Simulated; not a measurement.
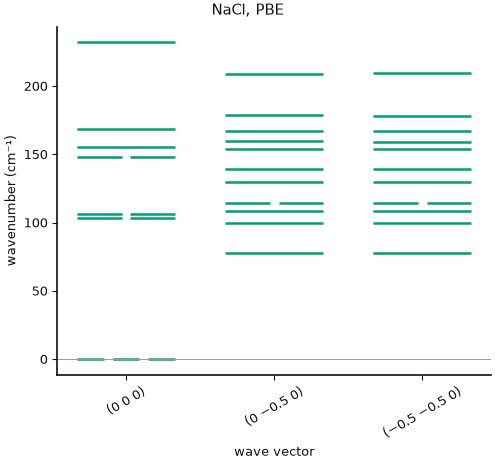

The figure shows the phonon frequencies at several wave vectors (in fractions of the reciprocal vectors of the given cell) for NaCl, space group P6_3/mmc (No. 194) (cell built by us, not taken from a database). Imaginary frequencies are drawn as negative.

Structure:
```yaml
crystal:
  lattice:
    - [1.97700, -3.42595, 0.00000]
    - [1.97700, 3.42595, 0.00000]
    - [0.00000, 0.00000, 6.84296]
  atoms:
    - { symbol: Na, position: [0.50000, 0.50000, 0.50000] }
    - { symbol: Na, position: [0.50000, 0.50000, 0.00000] }
    - { symbol: Cl, position: [0.83339, 0.16661, 0.25000] }
    - { symbol: Cl, position: [0.16661, 0.83339, 0.75000] }
```

Calculation: harmonic phonon frequencies at the irreducible points of a q mesh with atoms at rest in the given cell, q in fractions of the reciprocal cell vectors, no long-range term at q = 0, imaginary frequencies are negative, the first points where there are many; plane waves with PAW datasets. Level: PBE, no spin polarisation.

wave cutoff 420 eV; k mesh 8×8×4; occupations fixed; pressure 0 GPa; phonon method linear response; q mesh 2×2×1.

Question: What do the frequencies say about stability?

Answer: No frequency is imaginary, so the structure is stable to these displacements at the wave vectors computed.

Question: Where does the highest mode lie?

Answer: The highest mode among the wave vectors computed lies at 232.0 cm⁻¹, at (0 0 0) (at the zone centre itself the field of polar modes is left out).

The computed values:

```
           at  frequency (cm⁻¹)
      (0 0 0)               0.0
      (0 0 0)               0.0
      (0 0 0)               0.0
      (0 0 0)             103.1
      (0 0 0)             103.2
      (0 0 0)             106.3
      (0 0 0)             106.6
      (0 0 0)             147.7
      (0 0 0)             148.1
      (0 0 0)             155.2
      (0 0 0)             168.6
      (0 0 0)             232.0
   (0 -0.5 0)              77.6
   (0 -0.5 0)              99.6
   (0 -0.5 0)             108.4
   (0 -0.5 0)             114.3
   (0 -0.5 0)             116.8
   (0 -0.5 0)             129.7
   (0 -0.5 0)             139.4
   (0 -0.5 0)             153.8
   (0 -0.5 0)             159.4
   (0 -0.5 0)             167.0
   (0 -0.5 0)             178.5
   (0 -0.5 0)             209.1
(-0.5 -0.5 0)              77.6
(-0.5 -0.5 0)              99.6
(-0.5 -0.5 0)             108.5
(-0.5 -0.5 0)             114.4
(-0.5 -0.5 0)             117.0
(-0.5 -0.5 0)             129.5
(-0.5 -0.5 0)             139.4
(-0.5 -0.5 0)             154.0
(-0.5 -0.5 0)             159.3
(-0.5 -0.5 0)             166.9
(-0.5 -0.5 0)             178.1
(-0.5 -0.5 0)             209.3
```

Timing: the PBE phonon run behind this took 4.6 min of wall time on one thread of Intel Xeon Platinum 8488C (Sapphire Rapids), with a peak memory of 1.2 GiB. Command: `dft run input.yaml --threads 1 --pin off --max-ram 2048MiB --backend cpu --events-out ev --progress --plain --runs-dir out`. The host was shared, so the time is rough. The program was a development build.
